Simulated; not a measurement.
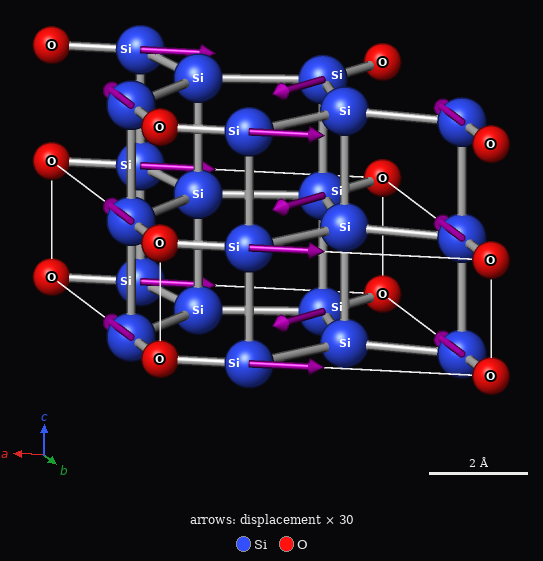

This is a relaxation of crystalline Si5O (a generated structure, set up in P-62m) (coarse preliminary run). The starting structure is drawn; purple arrows show the displacements (the part carried along by the change of the cell is left out), 30 times their true length.

Style: ball-and-stick. Shown: the cell of the calculation, repeated 1 × 1 × 2 with one cell outlined, from a free direction.

Level of theory: DFT PBE, scalar-relativistic, plane waves, PAW.

Input
```yaml
crystal:
  lattice:
    - [6.8971113761, 0.0, 0.0]
    - [-3.448555688, 5.9730736644, 0.0]
    - [0.0, 0.0, 2.453268262]
  atoms:
    - { symbol: Si, position: [0.7314759625, 0.0, 0.0] }
    - { symbol: Si, position: [0.0, 0.7314759625, 0.0] }
    - { symbol: Si, position: [0.2685240375, 0.2685240375, 0.0] }
    - { symbol: Si, position: [0.3333333333, 0.6666666667, 0.0] }
    - { symbol: Si, position: [0.6666666667, 0.3333333333, 0.0] }
    - { symbol: O, position: [0.0, 0.0, 0.0] }
basis:
  ecutwfc: 420
kpoints:
  mp_grid: { grid: [3, 3, 8] }
hamiltonian:
  xc: pbe
scf:
  occupations: { method: gaussian, width: 0.1 }
  lower_state_search: "off"
output:
  forces: true
  stress: true
  eigenvalues: true
relax:
  adjacent_minimum: "off"
  f_tol: 0.04
  max_steps: 70
  cell: { stress_tol: 0.4 }
```

Run as
```bash
dft run input.yaml --threads 1 --pin off --max-ram 2560MiB --backend cpu --events-out ev --progress --plain --runs-dir out
```

Q: Atoms of which element are displaced furthest, and by how much?

A: Silicon: up to 0.053 Å, against 0.000 Å for oxygen.

Q: What did the optimiser do to the structure, and how much energy did it gain?

A: The largest moves relative to the cell, 0.053 Å, are those of Si1, Si2 and Si3. Si1 goes along −a. O stays in place. The drawn cell changes as follows: a = b 6.897 → 6.684 Å (−3.1 %), c 2.453 → 2.560 Å (+4.3 %); the volume changes by −2.0 %. Among the contacts that change: Si1–Si4 2.552 → 2.441 Å, Si1–Si1 2.453 → 2.560 Å, Si1–O6 1.852 → 1.847 Å. The space group stays P-62m (No. 189). After 3 accepted moves (5 points after the start) the energy has fallen by 44.0 meV per atom. Largest force component: 0.31 eV/Å at the start, 0.0082 eV/Å at the end. The pressure goes from 0.15 to 0.19 GPa. The line search rejected the trial step at point 2 of the run, counted from 0. The SCF was repeated once at an unchanged geometry on a basis and grid sized afresh for the cell, which shifted the energy by 0.3 meV per atom at most. The run took 38 s on 1 thread of Intel(R) Xeon(R) Processor @ 2.50GHz (Skylake/Cascade Lake), with other jobs on the host, peak memory 0.35 GiB.
